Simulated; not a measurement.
The compound is P (space group R-3m, No. 166), taken as coordinates from a relaxation with the program, DFT PBE, scalar-relativistic, plane waves, PAW; the starting structure was generated, so it need not be a known form of this composition.

```cif
data_structure
_symmetry_space_group_name_H-M 'R-3m:H'
_symmetry_Int_Tables_number 166
_cell_length_a 3.2824
_cell_length_b 3.2824
_cell_length_c 45.7238
_cell_angle_alpha 90.000
_cell_angle_beta 90.000
_cell_angle_gamma 120.000
_cell_volume 426.63
loop_
_atom_site_label
_atom_site_type_symbol
_atom_site_symmetry_multiplicity
_atom_site_Wyckoff_symbol
_atom_site_fract_x
_atom_site_fract_y
_atom_site_fract_z
_atom_site_occupancy
P1 P 6 c 0.00000 0.00000 0.05671 1
P2 P 6 c 0.00000 0.00000 0.24947 1
```

Describe the stacking along c, with columns A (0, 0), B (1/3, 2/3), C (2/3, 1/3) of the hexagonal mesh.

P(A) – P(C) – P(A) – P(C) – P(C) – P(B) – P(C) – P(B) – P(B) – P(A) – P(B) – P(A) (twelve layers in 45.72 Å).

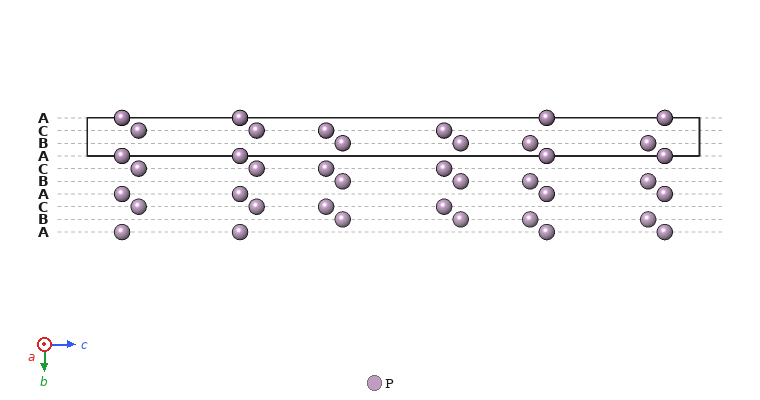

The picture looks along a close-packed row of the hexagonal mesh; c points to the right. The dashed lines mark the three columns A (0, 0), B (1/3, 2/3) and C (2/3, 1/3). The sequence starts with the first layer at or above the cell's origin.

The PBE cell relaxation behind this (4 atoms in its input) took 46 s (wall time) on one thread (processor not recorded). The program was a development build.
